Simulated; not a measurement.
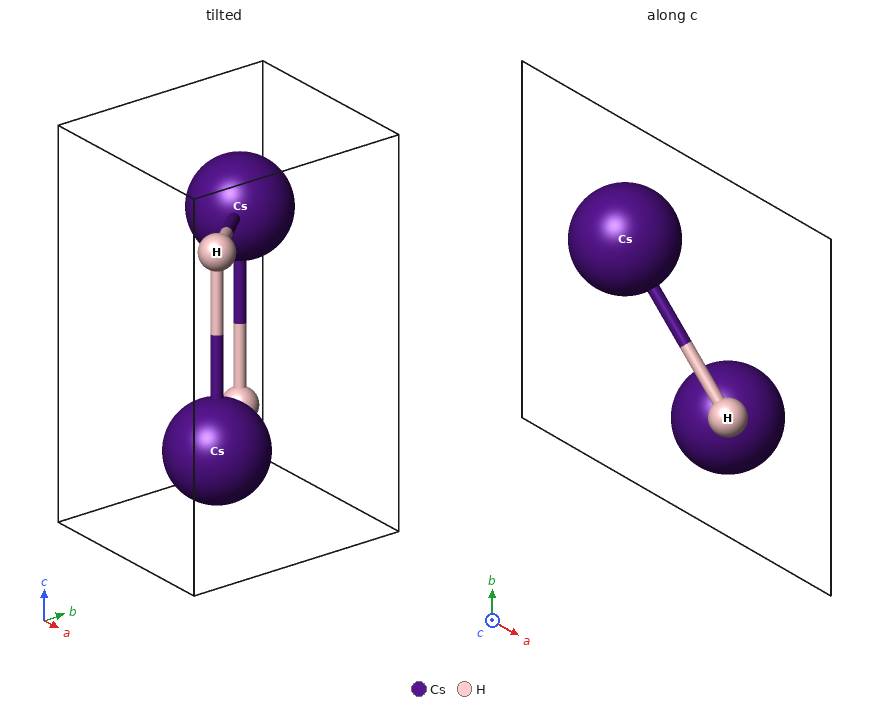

Figure: ball-and-stick view slightly off an axis and along the c axis. Thin lines show the conventional unit cell, with boundary atoms drawn in all their periodic places.

CsH, space group P6_3/mmc (No. 194), a = 5.339 Å, b = 5.339 Å, c = 6.352 Å, α = 90.00°, β = 90.00°, γ = 120.00°. The structure was taken from a structure type filled with these elements by a generator (whether the compound takes this form wasn't checked). Earlier steps of the study may have refined or changed the cell and positions. It went into a calculation with the program.

This one geometry was computed with an electronic-structure code (DFT, plane waves, PAW) at four levels of theory: PBE with spin-orbit coupling, r2SCAN, LDA and PBE. It was relaxed beforehand with r2SCAN.

How does the band gap change with the level of theory?

LDA: a gap of 2.65 eV, indirect; PBE with spin-orbit coupling: a gap of 2.92 eV, indirect; PBE: a gap of 2.96 eV, indirect; r2SCAN: a gap of 3.20 eV, indirect.

Collect the results in a table.

| level | cutoff (eV) | k-mesh of the run's cell | gap (eV) | pressure (GPa) |
| --- | --- | --- | --- | --- |
| PBE with spin-orbit coupling | 420 | 6×6×4 | 2.92 | 0.1 |
| r2SCAN | 500 | 6×6×4 | 3.20 | 0.0 |
| LDA | 420 | 6×6×4 | 2.65 | -1.0 |
| PBE | 420 | 6×6×4 | 2.96 | 0.1 |

Gaps are taken on the k-mesh, the band path or extra points of each run.

Cost: 4 timed runs behind this (inputs of 4 atoms) needed 2.3 to 13 s of wall time each, on 2 threads (processor not recorded). For example: LDA single point, 2.3 s; PBE band structure, 4.8 s; r2SCAN single point, 5.6 s. The times give a sense of scale, and aren't a controlled comparison. The program was a development build.
